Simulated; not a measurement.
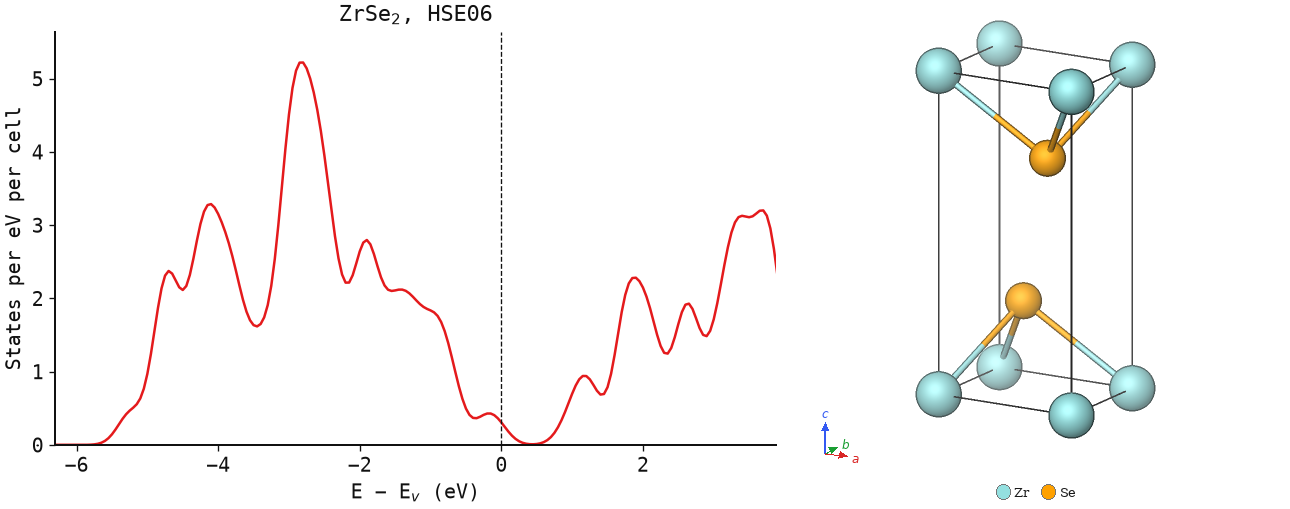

Density of states, beside the structure. Energies are counted from the top of the valence band. The curve is built from the levels of the k mesh with Gaussians 0.4 eV wide, which also blur the band edges.

This input was run:

```
crystal:
  lattice:
    - [3.7574286098, 0.0, 0.0]
    - [-1.8787143049, 3.254028629, 0.0]
    - [0.0, 0.0, 6.2055232523]
  atoms:
    - { symbol: Zr, position: [0.0, 0.0, 0.0] }
    - { symbol: Se, position: [0.3333333333, 0.6666666667, 0.2550041898] }
    - { symbol: Se, position: [0.6666666667, 0.3333333333, 0.7449958102] }
kpoints:
  mp_grid: { grid: [6, 6, 4] }
  band_path:
    path:
      - [0.0, 0.0, 0.0]
      - [0.5, 0.0, 0.0]
      - [0.3333333333, 0.3333333333, 0.0]
      - [0.0, 0.0, 0.5]
      - [0.5, 0.0, 0.5]
      - [0.3333333333, 0.3333333333, 0.5]
      - [0.05, 0.0, 0.0]
    npoints: 1
hamiltonian:
  xc: hse06
scf:
  occupations: { method: fixed }
  n_extra_bands: 4
output:
  forces: true
  stress: true
  eigenvalues: true
```

### Is there a gap at the Fermi level, and how wide?

There is a gap; over the k points computed it is 0.88 eV (indirect; the smallest direct gap is 1.81 eV).

### Where is the tallest peak of the filled states in the window?

Within the window shown, the tallest peak of the filled states lies 2.8 eV under the valence-band top, at about 5.2 states per eV and cell.

### How wide is the upper valence band?

The upper group of valence states starts about 5.3 eV under the valence-band top, with a gap beneath it; it holds about 12 electrons a cell.

Cost: the HSE06 single point behind this (3 atoms in its input) took 2.1 min on 4 threads (processor not recorded). The program was a development build.
